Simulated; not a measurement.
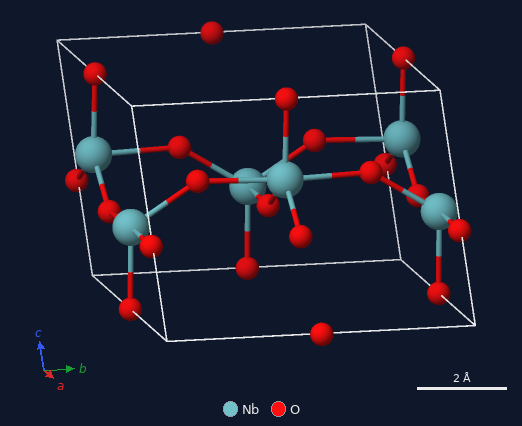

Shown here is a ball-and-stick view of the crystal, taken slightly off an axis. The parallelepiped is the conventional unit cell. Cell: a = 7.22 Å, b = 7.20 Å, c = 5.85 Å, α = 90.00°, β = 125.79°, γ = 90.00°.

It goes back to a structure type filled with these elements by a generator (whether the compound takes this form wasn't checked). Earlier steps of the study may have refined or changed the cell and positions. An electronic-structure calculation with the program was run on it.

> Describe the crystal.

The stoichiometry is Nb2O5. It is base-centred monoclinic, space group Cm (No. 8). Counting shared atoms by their share gives 4 Nb, 10 O, or 14 atoms. Nb is linked to five O in a distorted trigonal bipyramidal arrangement at about 1.8 to 2.1 Å. Around each O lie two Nb at about 1.8 to 2.1 Å. The bonds build a three-dimensional framework.

Level of theory and settings: DFT PBE, scalar-relativistic, plane waves, PAW, an energy cutoff of 420 eV, k-points about 0.23 Å⁻¹ apart, Gaussian smearing of 0.02 eV, no spin polarisation.

> Metal or not?

A semiconductor at this level, with a gap of 2.36 eV, indirect.

> List the Bader charges.

Nb +2.74 e; O -1.10 e.

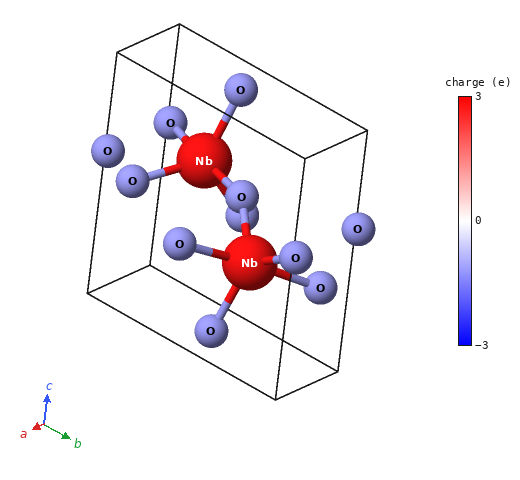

The atoms coloured by those charges. The run's cell of 7 atoms is drawn, so axes and origin can differ from the first picture.

> Are forces and stress small enough to call this relaxed?

Yes. The largest force is 0.01 eV/Å. The pressure is 0.0 GPa, close to zero.

The PBE single point behind this (7 atoms in its input) needed 4.2 min on one thread of Arm Neoverse V1, with a peak memory of 0.82 GiB. Launch command: `dft run input.yaml --threads 1 --pin off --max-ram 2560MiB --backend cpu --events-out ev --progress --plain --runs-dir out`. The host was shared with other jobs. The program was a development build.
